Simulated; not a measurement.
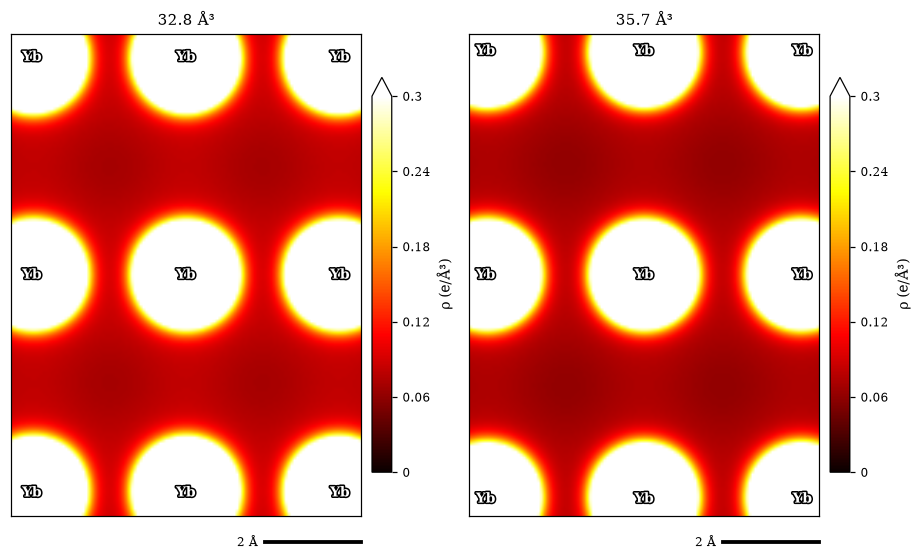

Yb. The valence electron density of cells scaled evenly to different volumes (given per atom above each panel), on the (101) plane of each (indices in the axes of the cell below), at one length scale and on one colour scale.

A generated structure, not necessarily the stable one; computed without spin polarisation; no Hubbard U on the f states and no spin–orbit coupling.

Method: DFT, r2SCAN, plane waves (500 eV) with PAW, scalar-relativistic.

Core electrons are frozen (PAW), and the valence fields are smoothed inside the atomic spheres.

The largest cell:

```xyz
1
Lattice="3.2924 0.0000 0.0000 0.0000 3.2924 0.0000 0.0000 0.0000 3.2924" Properties=species:S:1:pos:R:3 pbc="T T T"
Yb    0.0000    0.0000    0.0000
```

| volume (Å³/atom) | Yb–Yb contact in the plane (Å) | ρ at its midpoint (e/Å³) | 
| --- | --- | --- |
| 32.83 | 3.202 | 0.094 | 
| 34.26 | 3.248 | ? | 
| 35.69 | 3.292 | 0.085 | 

### What values belong in the row with question marks?

Over the known rows ln ρ falls by 1.12 per Å of Yb–Yb distance (the line through the two), which gives 0.089 e/Å³ at 3.248 Å; the calculation gives 0.089 e/Å³.

Cost: 3 timed runs behind this took 11 to 27 s of wall time each, on one thread of Intel Xeon Platinum 8259CL (Skylake/Cascade Lake). Launch command: `dft run input.yaml --threads 1 --pin off --max-ram 3584MiB --backend cpu --events-out ev --progress --plain --runs-dir out`. The hosts were shared with other jobs. The program was a development build.
